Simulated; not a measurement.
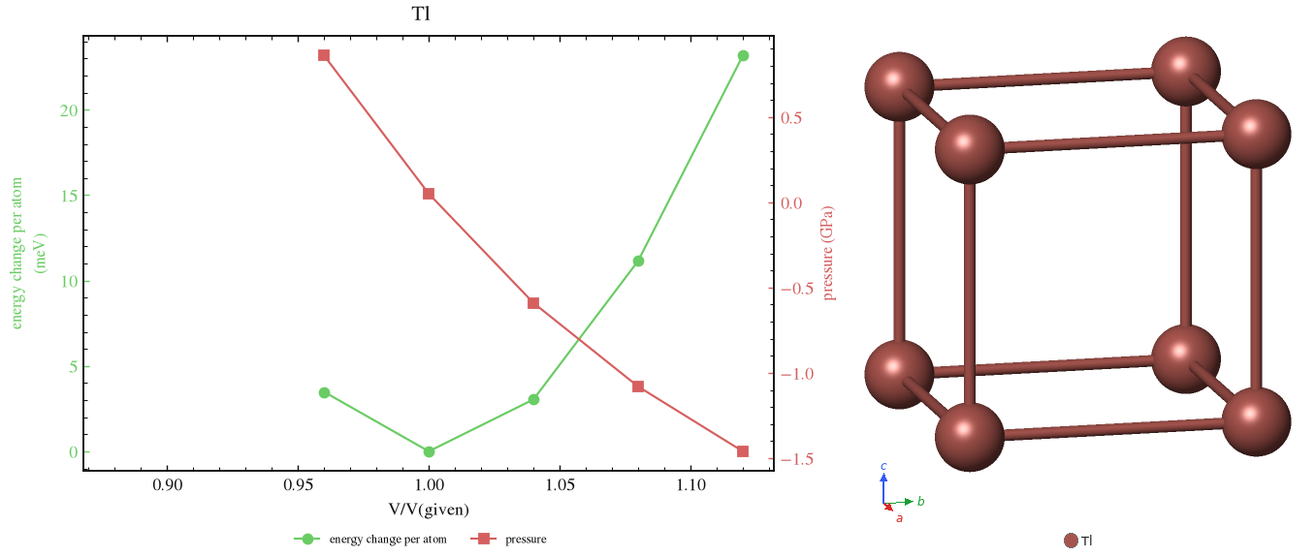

The plot gives the computed energy change per atom and pressure against V/V(given) for Tl, space group Pm-3m (No. 221). The conventional cell is drawn beside the plot.

Starting cell:
```
CELL_PARAMETERS angstrom
3.31004 0.00000 0.00000
0.00000 3.31004 0.00000
0.00000 0.00000 3.31004
ATOMIC_POSITIONS crystal
Tl 0.00000 0.00000 0.00000
```

How it was computed, with an electronic-structure code: plane-wave DFT, scalar-relativistic PAW made under PBE with cores redone for the functional, no dispersion; the given relaxed cell is scaled uniformly, energy at zero smearing counts from the unscaled cell, pressure at the given Fermi-Dirac smearing is positive in compression. Level: revPBE, no spin polarisation.

wave cutoff 420 eV; smearing width 0.1 eV; k mesh 11×11×11.

V(given) is 36.27 Å³/atom.

The points at V/V(given) 0.88 and 0.92 are left out of the plot. What values does the calculation give there?

```
V/V(given)  energy change per atom (meV)  pressure (GPa)
      0.88                         38.14            3.27
      0.92                         15.36            1.91
```

Run times: 7 timed runs behind this (revPBE equation of state) took 1.1 to 1.7 s of wall time each (median 1.2 s), on 2 threads of Arm Neoverse N1. The hosts were shared with other jobs. The program was a development build.
